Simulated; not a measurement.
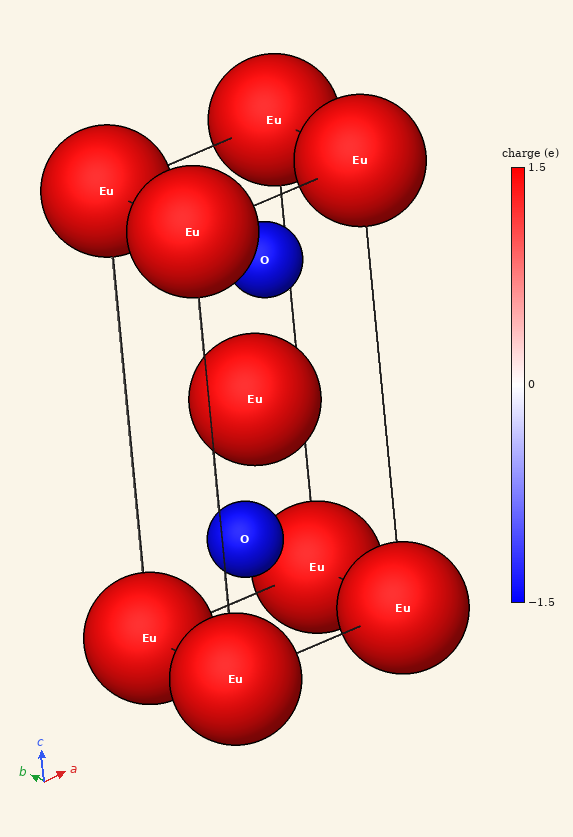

Shown here is a spheres-only view of the crystal, taken slightly off an axis. The frame is the cell (the run's own, in a reduced setting); atoms at its boundary are shown with their periodic copies. The atoms of this EuO cell are coloured by their Bader charge.

Run with an electronic-structure code, DFT, PAW plane waves, LDA and these settings: plane-wave cutoff 420 eV, k-points about 0.33 Å⁻¹ apart, Fermi-Dirac smearing of 0.02 eV, collinear spins. The state is ferromagnetic. The pressure of the cell is -15 GPa.

Which way does the charge move?

Most positive: Eu; most negative: O. Charges: about Eu +1.4 e; O -1.4 e.

About the cell: it is a generated cell, made by putting these elements into a known structure type (the compound may or may not exist in this form), and it is unrelaxed. It was run through an electronic-structure code as a DFT input.

At this level of theory the cell isn't at rest (stretched, at -15 GPa), so its distances can differ from those at equilibrium, the more so the softer the solid, and its magnetic state may change on relaxation.

Cost: the run behind this (4 atoms in its input) needed 33 s on one thread (processor not recorded). The program was a development build.
